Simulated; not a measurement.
# Dielectric response of Ga2O3 (0001) films, part 4 of 5

How well do thin corundum Ga2O3 (0001) films screen a perpendicular field?

Plane-wave DFT, PBE, built-in PAW (set soft_1); PAW set soft_1 (the session's first sound run).

So far. Step 11 (Atoms held, 20 atoms, units 4, field -0.05 V/Å): The dipole is -0.0435 e·Å, and the gap on the mesh 2.733 eV. Step 12 (Response with the atoms held, 20 atoms, units 4): The induced dipole is that of a conductor 7.33 Å thick.

## (13) Relaxation, 30 atoms, units 6

This step: plane-wave DFT, PBE, built-in PAW (set soft_1); PAW set soft_1.

System of this step: Ga2O3 (0001), 6 units. The cell holds 30 atoms: 12 Ga and 18 O. Cell: a = 4.980 Å, b = 4.980 Å, c = 30.848 Å, α = 90.0°, β = 90.0°, γ = 120.0°. It derives from Ga2O3 (corundum Ga2O3). Vacuum lies along c.

The next thickness, treated alike, so that differences show the interior and the faces cancel.

Contents of input.yaml:

```yaml
crystal:
  lattice:
    - [4.98, 0.0, 0.0]
    - [-2.49, 4.31280651, 0.0]
    - [0.0, 0.0, 30.8480333333]
  atoms:
    - { symbol: Ga, position: [0.66666667, 0.33333333, 0.2917527968] }
    - { symbol: O, position: [0.305, 0.0, 0.3185999972] }
    - { symbol: O, position: [0.0, 0.305, 0.3185999972] }
    - { symbol: O, position: [0.695, 0.695, 0.3185999972] }
    - { symbol: Ga, position: [0.33333333, 0.66666667, 0.3454471976] }
    - { symbol: Ga, position: [0.0, 0.0, 0.3643127979] }
    - { symbol: O, position: [0.02833333, 0.66666667, 0.3911599983] }
    - { symbol: O, position: [0.33333333, 0.36166667, 0.3911599983] }
    - { symbol: O, position: [0.63833333, 0.97166667, 0.3911599983] }
    - { symbol: Ga, position: [0.66666667, 0.33333333, 0.4180071987] }
    - { symbol: Ga, position: [0.33333333, 0.66666667, 0.436872799] }
    - { symbol: O, position: [0.97166667, 0.33333333, 0.4637199994] }
    - { symbol: O, position: [0.66666667, 0.63833333, 0.4637199994] }
    - { symbol: O, position: [0.36166667, 0.02833333, 0.4637199994] }
    - { symbol: Ga, position: [0.0, 0.0, 0.4905671999] }
    - { symbol: Ga, position: [0.66666667, 0.33333333, 0.5094328001] }
    - { symbol: O, position: [0.695, 0.0, 0.5362800006] }
    - { symbol: O, position: [0.0, 0.695, 0.5362800006] }
    - { symbol: O, position: [0.305, 0.305, 0.5362800006] }
    - { symbol: Ga, position: [0.33333333, 0.66666667, 0.563127201] }
    - { symbol: Ga, position: [0.0, 0.0, 0.5819928013] }
    - { symbol: O, position: [0.63833333, 0.66666667, 0.6088400017] }
    - { symbol: O, position: [0.33333333, 0.97166667, 0.6088400017] }
    - { symbol: O, position: [0.02833333, 0.36166667, 0.6088400017] }
    - { symbol: Ga, position: [0.66666667, 0.33333333, 0.6356872021] }
    - { symbol: Ga, position: [0.33333333, 0.66666667, 0.6545528024] }
    - { symbol: O, position: [0.36166667, 0.33333333, 0.6814000028] }
    - { symbol: O, position: [0.66666667, 0.02833333, 0.6814000028] }
    - { symbol: O, position: [0.97166667, 0.63833333, 0.6814000028] }
    - { symbol: Ga, position: [0.0, 0.0, 0.7082472032] }
kpoints:
  mp_grid: { grid: [6, 6, 1] }
hamiltonian:
  xc: pbe
  pseudopotentials: { kind: paw, paw: { folder: soft_1 } }
scf:
  occupations: { method: fixed }
  convergence: { dr2_threshold: 1.0e-09 }
efield:
  axis: 3
  dipole_correction: true
  ramp_position: 0.97
  ramp_width: 0.06
relax:
  f_tol: 0.003
  max_steps: 100
output:
  eigenvalues: true
  dos: { projected: true, e_range: [-7, 7] }
  write_potential: true
  write_density: true
  volumetric_format: npy
checkpoint:
  write: rel6.run
  compress: false
  write_wavefunctions: false
```

On the command line:

```console
dft run input.yaml --threads 4 --pin off --max-ram 8192MiB --backend cpu --events-out ev --progress --plain --runs-dir out
```

Numbers of over 12 decimals in the logs are rounded to 6 here.

Output:

```text
[...]
Crystal: 30 atoms, lattice volume = 662.547 Å³
Basis set: ecut = 420 eV, 12925 PW (Γ), exchange–correlation on 72×72×432 points (8 copies of the dense FFT grid, shifted against one another)
Bands: 162, of which v1, the nominal top of the filled ones, is band 132 counted from 1 (131 counted from 0)
Symmetry: 3 space group operations
[...]
- { symbol: O, position: [0.023005, 0.357671, 0.612053] }
    - { symbol: Ga, position: [0.666667, 0.333333, 0.645136] }
    - { symbol: Ga, position: [0.333333, 0.666667, 0.656631] }
    - { symbol: O, position: [0.364940, 0.350233, 0.686819] }
    - { symbol: O, position: [0.649767, 0.014706, 0.686819] }
    - { symbol: O, position: [0.985294, 0.635060, 0.686819] }
[...]
[key lines of the parts left out:]
SCF converged after 8 iterations
Free energy (F): -55616.719622 eV
Fermi energy:    0.252522 eV
Dipole field:    D = 0.000000 V/Å  (p = 0.000000 e·Å, saw-weighted, corrected)
Work function:   Φ+ = 6.6280 eV   Φ− = 6.6280 eV
```

It took 6.9 min on 4 threads of Intel Xeon Platinum 8259CL at 2.50GHz (Skylake/Cascade Lake), shared host; peak memory 2.5 GiB; 25 min of CPU time.

The steps of the relaxation:

```
step  energy less that of the first step (eV)  largest force component (eV/Å)
   1                                   0.0000                          4.6310
   2                                  -1.9438                          2.8599
   3                                  -3.0081                          0.9143
   4                                  -3.2645                          0.4541
   5                                  -3.2824                          0.1080
   6                                  -3.2856                          0.0481
   7                                  -3.2858                          0.0277
   8                                  -3.2859                          0.0046
   9                                  -3.2859                          0.0009
```

The run keeps the 3 symmetry operations that it works with, so distortions that break them were not tested.

The atoms that moved most (Å):

```
atom      dx      dy      dz  length
 Ga1   0.000   0.000   0.551   0.551
Ga30   0.000   0.000  -0.551   0.551
Ga25   0.000   0.000   0.291   0.291
 Ga6   0.000   0.000  -0.291   0.291
 O27  -0.026   0.073   0.167   0.184
 O28  -0.050  -0.059   0.167   0.184
  O3   0.050   0.059  -0.167   0.184
  O2   0.026  -0.073  -0.167   0.184
```

Running mean over 2.238 Å of the planar mean; the ramp of the sawtooth is left out. The electron's electrostatic potential energy less the highest filled level by z:

```
z (Å)  electron's electrostatic potential energy less the highest filled level (eV)
  5.0                                                                          6.63
  7.5                                                                          6.45
 10.0                                                                        -0.646
 12.5                                                                        -0.525
 15.0                                                                        -0.653
 17.5                                                                        -0.462
 20.0                                                                         -1.20
 22.5                                                                          4.71
 25.0                                                                          6.63
 27.5                                                                          6.63
```

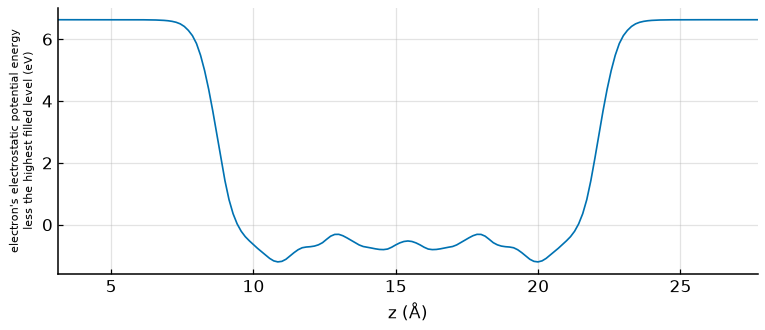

Electron's electrostatic potential energy less the highest filled level, plotted against z.

The relaxation took 9 steps and lowered the energy by 3.3 eV; the largest force on the free atoms ends at 9.0e-4 eV/Å.

The gap is 2.69 eV, with the valence edge 6.63 eV and the conduction edge 3.94 eV under the upper vacuum level.

## (14) Atoms held, 30 atoms, units 6, field 0.05 V/Å

Contents of input.yaml:

```yaml
crystal:
  lattice:
    - [4.9799999995, 0.0, 0.0]
    - [-2.4899999998, 4.3128065104, 0.0]
    - [0.0, 0.0, 30.8480333333]
  atoms:
    - { symbol: Ga, position: [0.6666666667, 0.3333333333, 0.3096214592] }
    - { symbol: O, position: [0.3017269483, -0.0169000979, 0.3131807422] }
    - { symbol: O, position: [0.0169000979, 0.3186270462, 0.3131807422] }
    - { symbol: O, position: [0.6813729538, 0.6982730517, 0.3131807422] }
    - { symbol: Ga, position: [0.3333333333, 0.6666666667, 0.343368774] }
    - { symbol: Ga, position: [0.0, 0.0, 0.3548642376] }
    - { symbol: O, position: [0.0243380469, 0.6679998176, 0.3879465564] }
    - { symbol: O, position: [0.3320001824, 0.3563382293, 0.3879465564] }
    - { symbol: O, position: [0.6436617707, 0.9756619531, 0.3879465564] }
    - { symbol: Ga, position: [0.6666666667, 0.3333333333, 0.4169574592] }
    - { symbol: Ga, position: [0.3333333333, 0.6666666667, 0.4347043466] }
    - { symbol: O, position: [0.971277194, 0.3353122479, 0.4628970988] }
    - { symbol: O, position: [0.6646877521, 0.6359649461, 0.4628970988] }
    - { symbol: O, position: [0.3640350539, 0.028722806, 0.4628970988] }
    - { symbol: Ga, position: [0.0, 0.0, 0.4897010621] }
    - { symbol: Ga, position: [0.6666666667, 0.3333333333, 0.5102989376] }
    - { symbol: O, position: [0.695389473, -0.0019789144, 0.537102901] }
    - { symbol: O, position: [0.0019789144, 0.6973683875, 0.537102901] }
    - { symbol: O, position: [0.3026316125, 0.304610527, 0.537102901] }
    - { symbol: Ga, position: [0.3333333333, 0.6666666667, 0.5652956534] }
    - { symbol: Ga, position: [0.0, 0.0, 0.5830425407] }
    - { symbol: O, position: [0.6423286193, 0.6653335156, 0.6120534435] }
    - { symbol: O, position: [0.3346664844, 0.9769951038, 0.6120534435] }
    - { symbol: O, position: [0.0230048962, 0.3576713807, 0.6120534435] }
    - { symbol: Ga, position: [0.6666666667, 0.3333333333, 0.6451357626] }
    - { symbol: Ga, position: [0.3333333333, 0.6666666667, 0.6566312261] }
    - { symbol: O, position: [0.3649397184, 0.3502334312, 0.686819258] }
    - { symbol: O, position: [0.6497665688, 0.0147062872, 0.686819258] }
    - { symbol: O, position: [0.9852937128, 0.6350602816, 0.686819258] }
    - { symbol: Ga, position: [0.0, 0.0, 0.6903785412] }
kpoints:
  mp_grid: { grid: [6, 6, 1] }
hamiltonian:
  xc: pbe
  pseudopotentials: { kind: paw, paw: { folder: soft_1 } }
scf:
  occupations: { method: fixed }
  convergence: { dr2_threshold: 1.0e-10 }
efield:
  axis: 3
  dipole_correction: true
  ramp_position: 0.97
  ramp_width: 0.06
  amplitude: 0.05
output:
  write_potential: true
  write_density: true
  volumetric_format: npy
```

Output:

```text
[...]
Crystal: 30 atoms, lattice volume = 662.547 Å³
Basis set: ecut = 420 eV, 12925 PW (Γ)
Bands: 162, of which v1, the nominal top of the filled ones, is band 132 counted from 1 (131 counted from 0)
Symmetry: 3 space group operations
k-points: 8 of 36 (time reversal used)
[...]
k-point 0: bands = [... 128 lower, 0.1778, 0.1778, 0.2927, 0.2927, 2.9349, 3.5225, 4.4580, 5.4580, ... 26 higher]
  k-point 1: bands = [... 128 lower, 0.0794, 0.1321, 0.1814, 0.2526, 3.6161, 4.0104, 4.7918, 5.6974, ... 26 higher]
  k-point 2: bands = [... 128 lower, -0.0858, -0.0029, 0.0755, 0.1531, 4.7135, 4.8740, 5.4548, 6.0948, ... 26 higher]
  k-point 7: bands = [... 128 lower, -0.0514, 0.0905, 0.0913, 0.1713, 5.1342, 5.2944, 6.2858, 6.4430, ... 26 higher]
[key lines of the parts left out:]
SCF converged after 15 iterations
Free energy (F): -55616.721553 eV
Fermi energy:    0.292739 eV
Dipole field:    D = 0.017641 V/Å  (p = 0.064593 e·Å, saw-weighted, corrected)
```

Run time: 61 s. Hardware: 4 threads; peak memory 2.5 GiB.

The dipole is 0.0646 e·Å, and the gap on the mesh 2.642 eV.

## (15) Single point, 30 atoms, units 6, field -0.05 V/Å

input.yaml, as its differences from that of step 14:

```diff
@@ -49,3 +49,3 @@
   ramp_width: 0.06
-  amplitude: 0.05
+  amplitude: -0.05
 output:
```

Output:

```text
[...]
Crystal: 30 atoms, lattice volume = 662.547 Å³
Basis set: ecut = 420 eV, 12925 PW (Γ)
Bands: 162, of which v1, the nominal top of the filled ones, is band 132 counted from 1 (131 counted from 0)
Symmetry: 3 space group operations
k-points: 8 of 36 (time reversal used)
[...]
k-point 0: bands = [... 128 lower, 0.1778, 0.1778, 0.2927, 0.2927, 2.9349, 3.5225, 4.4580, 5.4580, ... 26 higher]
  k-point 1: bands = [... 128 lower, 0.0794, 0.1321, 0.1814, 0.2526, 3.6161, 4.0104, 4.7918, 5.6974, ... 26 higher]
  k-point 2: bands = [... 128 lower, -0.0858, -0.0029, 0.0755, 0.1531, 4.7135, 4.8740, 5.4548, 6.0948, ... 26 higher]
  k-point 7: bands = [... 128 lower, -0.0514, 0.0905, 0.0913, 0.1713, 5.1342, 5.2944, 6.2858, 6.4430, ... 26 higher]
[key lines of the parts left out:]
SCF converged after 15 iterations
Free energy (F): -55616.721553 eV
Fermi energy:    0.292739 eV
Dipole field:    D = -0.017641 V/Å  (p = -0.064593 e·Å, saw-weighted, corrected)
```

It took 61 s on 4 threads; peak memory 2.5 GiB.

The dipole is -0.0646 e·Å, and the gap on the mesh 2.642 eV.

## (16) Response with the atoms held, 30 atoms, units 6

This step: plane-wave DFT, PBE, built-in PAW (set soft_1); response to a field along the normal, atoms held; PAW set soft_1.

Local field over the applied field, running mean. From the potentials at -0.05 and 0.05 V/Å; running mean over 2.238 Å, taken twice. Local field over applied field against z:

```
z (Å)  local field over applied field
    6                           0.992
    8                           0.745
   10                           0.264
   12                           0.216
   14                           0.226
   16                           0.227
   18                           0.223
   20                           0.213
   22                           0.503
   24                           0.951
   26                           0.999
```

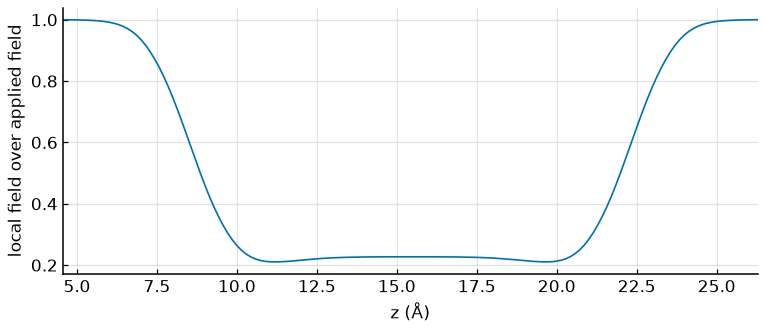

Local field over applied field, plotted against z.

The induced dipole is that of a conductor 10.88 Å thick.

## (17) Field on, atoms free, 30 atoms, units 6, field 0.05 V/Å

This step: plane-wave DFT, PBE, built-in PAW (set soft_1); PAW set soft_1.

The same pair of relaxations in the field for this thickness.

input.yaml, as its differences from that of step 15:

```diff
@@ -49,3 +49,6 @@
   ramp_width: 0.06
-  amplitude: -0.05
+  amplitude: 0.05
+relax:
+  f_tol: 0.0006
+  max_steps: 70
 output:
```

Output:

```text
[...]
Crystal: 30 atoms, lattice volume = 662.547 Å³
Basis set: ecut = 420 eV, 12925 PW (Γ), exchange–correlation on 72×72×432 points (8 copies of the dense FFT grid, shifted against one another)
Bands: 162, of which v1, the nominal top of the filled ones, is band 132 counted from 1 (131 counted from 0)
Symmetry: 3 space group operations
k-points: 8 of 36 (time reversal used)
[...]
- { symbol: O, position: [0.022994, 0.357785, 0.612021] }
    - { symbol: Ga, position: [0.666667, 0.333333, 0.645146] }
    - { symbol: Ga, position: [0.333333, 0.666667, 0.656635] }
    - { symbol: O, position: [0.364872, 0.350161, 0.686795] }
    - { symbol: O, position: [0.649839, 0.014711, 0.686795] }
    - { symbol: O, position: [0.985289, 0.635128, 0.686795] }
    - { symbol: Ga, position: [2.3885291732047676e-17, -8.662925052557505e-17, 0.690556] }
[key lines of the parts left out:]
SCF converged after 6 iterations
Free energy (F): -55616.721672 eV
Fermi energy:    0.254083 eV
Dipole field:    D = 0.022380 V/Å  (p = 0.081943 e·Å, saw-weighted, corrected)
```

It took 3.5 min on 4 threads; peak memory 2.5 GiB.

Relaxation path:

```
step  energy less that of the first step (eV)  largest force component (eV/Å)
   1                                   0.0000                          0.0385
   2                                  -0.0004                          0.0224
   3                                  -0.0004                          0.0047
   4                                  -0.0004                          0.0011
   5                                  -0.0004                          0.0008
   6                                  -0.0004                          0.0031
   7                                  -0.0004                          0.0002
```

Relaxation step 6 was tried and not accepted.

The run keeps the 3 symmetry operations that it works with, so distortions that break them were not tested.

The relaxed structure:

```xyz
30
Lattice="4.9800 0.0000 0.0000 -2.4900 4.3128 0.0000 0.0000 0.0000 30.8480" Properties=species:S:1:pos:R:3
Ga    2.4900    1.4376    9.5563
O     1.5446   -0.0732    9.6600
O    -0.7089    1.3742    9.6600
O     1.6543    3.0118    9.6600
Ga    0.0000    2.8752   10.5924
Ga    0.0000    0.0000   10.9467
O    -1.5424    2.8805   11.9663
O     0.7666    1.5368   11.9663
O     0.7758    4.2083   11.9663
Ga    2.4900    1.4376   12.8634
Ga    0.0000    2.8752   13.4103
O     4.0021    1.4460   14.2787
O     1.7267    2.7430   14.2787
O     1.7412    0.1239   14.2787
Ga    0.0000    0.0000   15.1074
Ga    2.4900    1.4376   15.7426
O     3.4681   -0.0087   16.5678
O    -1.7265    3.0078   16.5678
O     0.7484    1.3137   16.5678
Ga    0.0000    2.8752   17.4388
Ga    0.0000    0.0000   17.9870
O     1.5419    2.8689   18.8796
O    -0.7655    4.2136   18.8796
O    -0.7764    1.5431   18.8796
Ga    2.4900    1.4376   19.9015
Ga    0.0000    2.8752   20.2559
O     0.9452    1.5102   21.1863
O     3.1996    0.0634   21.1863
O     3.3253    2.7392   21.1863
Ga    0.0000    0.0000   21.3023
```

The relaxation took 7 steps and lowered the energy by 4.4e-4 eV; the largest force on the free atoms ends at 1.6e-4 eV/Å.

The dipole is 0.0819 e·Å, and the gap on the mesh 2.685 eV.

## (18) Relaxing in the field, 30 atoms, units 6, field -0.05 V/Å

The opposite sign, again from the field-free geometry; the difference of the two cancels what relaxes without a field.

input.yaml, as its differences from that of step 17:

```diff
@@ -49,3 +49,3 @@
   ramp_width: 0.06
-  amplitude: 0.05
+  amplitude: -0.05
 relax:
```

Output:

```text
[...]
Crystal: 30 atoms, lattice volume = 662.547 Å³
Basis set: ecut = 420 eV, 12925 PW (Γ), exchange–correlation on 72×72×432 points (8 copies of the dense FFT grid, shifted against one another)
Bands: 162, of which v1, the nominal top of the filled ones, is band 132 counted from 1 (131 counted from 0)
Symmetry: 3 space group operations
k-points: 8 of 36 (time reversal used)
[...]
- { symbol: O, position: [0.023011, 0.357570, 0.612090] }
    - { symbol: Ga, position: [0.666667, 0.333333, 0.645140] }
    - { symbol: Ga, position: [0.333333, 0.666667, 0.656627] }
    - { symbol: O, position: [0.365002, 0.350312, 0.686853] }
    - { symbol: O, position: [0.649688, 0.014690, 0.686853] }
    - { symbol: O, position: [0.985310, 0.634998, 0.686853] }
    - { symbol: Ga, position: [2.4064723300667993e-17, -8.653990787036716e-17, 0.690215] }
[key lines of the parts left out:]
SCF converged after 6 iterations
Free energy (F): -55616.721672 eV
Fermi energy:    0.254083 eV
Dipole field:    D = -0.022380 V/Å  (p = -0.081943 e·Å, saw-weighted, corrected)
```

The job ended after 3.5 min (4 threads; peak memory 2.5 GiB).

Step by step:

(Unchanged from step 17.)

Relaxation step 6 was tried and not accepted.

Forces are held to the 3 operations that the run works with; a distortion that breaks them can't arise in this run.

The relaxed structure:

```xyz
30
Lattice="4.9800 0.0000 0.0000 -2.4900 4.3128 0.0000 0.0000 0.0000 30.8480" Properties=species:S:1:pos:R:3
Ga    2.4900    1.4376    9.5457
O     1.5448   -0.0726    9.6618
O    -0.7096    1.3742    9.6618
O     1.6547    3.0112    9.6618
Ga    0.0000    2.8752   10.5921
Ga    0.0000    0.0000   10.9465
O    -1.5419    2.8815   11.9684
O     0.7655    1.5368   11.9684
O     0.7764    4.2074   11.9684
Ga    2.4900    1.4376   12.8610
Ga    0.0000    2.8752   13.4093
O     4.0019    1.4463   14.2802
O     1.7265    2.7426   14.2802
O     1.7416    0.1239   14.2802
Ga    0.0000    0.0000   15.1055
Ga    2.4900    1.4376   15.7407
O     3.4679   -0.0084   16.5694
O    -1.7267    3.0075   16.5694
O     0.7488    1.3137   16.5694
Ga    0.0000    2.8752   17.4377
Ga    0.0000    0.0000   17.9846
O     1.5424    2.8699   18.8818
O    -0.7666    4.2136   18.8818
O    -0.7758    1.5421   18.8818
Ga    2.4900    1.4376   19.9013
Ga    0.0000    2.8752   20.2556
O     0.9454    1.5108   21.1881
O     3.1989    0.0634   21.1881
O     3.3257    2.7386   21.1881
Ga    0.0000    0.0000   21.2918
```

The relaxation took 7 steps and lowered the energy by 4.4e-4 eV; the largest force on the free atoms ends at 1.7e-4 eV/Å.

The dipole is -0.0819 e·Å, and the gap on the mesh 2.685 eV.

## (19) Response with the atoms relaxed, 30 atoms, units 6

This step: plane-wave DFT, PBE, built-in PAW (set soft_1); response to a field along the normal, atoms relaxed; PAW set soft_1.

This step gave:

- equivalent conductor thickness p/(ε₀AE): 13.81 Å
- inner field over outer field: 0.04043
- local ε in the middle: 24.74

Local field over the applied field, running mean. From the potentials at -0.05 and 0.05 V/Å; running mean over 2.238 Å, taken twice. Local field over applied field against z:

```
z (Å)  local field over applied field
    6                           0.996
    8                           0.639
   10                         0.00912
   12                          0.0797
   14                          0.0309
   16                          0.0425
   18                          0.0642
   20                          0.0471
   22                           0.231
   24                           0.943
   26                           1.000
```

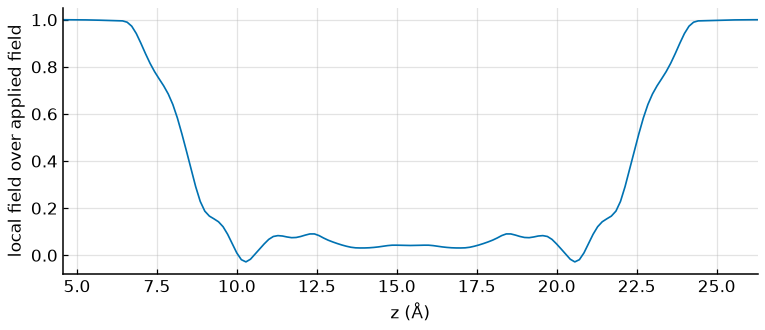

Local field over applied field, plotted against z.

The induced dipole is that of a conductor 13.81 Å thick.

(Part 4 of 5 ends here.)

[Logs are printed without paths, hosts, clocks, repeated set-up lines and the standing remarks that a program may print on its own settings, such as how far it seeks lower states.]

[Hosts, paths, dates, database ids (printed as entryN), source tags and the programs' standing remarks are cut or masked in the printed files.]

[Maps of the electrostatic potential energy from the program leave out the sawtooth potential of an applied field or a dipole correction, so their vacuum need not be flat; planar profiles and work functions include it.]
